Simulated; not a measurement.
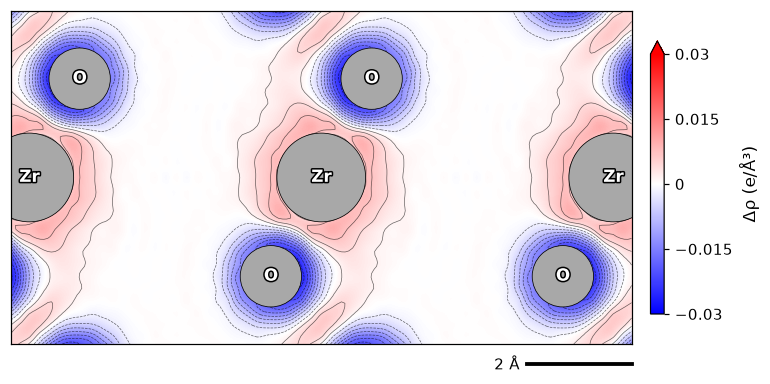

ZrO₂. Difference of the valence pseudo-densities of two functionals at the same geometry, on the (110) plane of the calculation cell: one of PBE and r2SCAN less the other.

Both computed with an electronic-structure code (plane waves, PAW), on the same k-point mesh. Grey discs cover the atomic cores.

### Which was subtracted from which, and what does the map show?

It is PBE less r2SCAN. Against r2SCAN, PBE gives more density around Zr (+0.006 e/Å³ on average at 1.2 Å from the nucleus), less density around O (−0.014 e/Å³ on average at 0.7 Å from the nucleus) and a change of +0.004 e/Å³ at the midpoint of Zr–O.

Of two timed runs behind this (inputs of 3 atoms), the shorter needed 8.6 s of wall time and the longer 22 s, on 2 threads of Arm Neoverse V1. The hosts were shared, and the program was a development build.
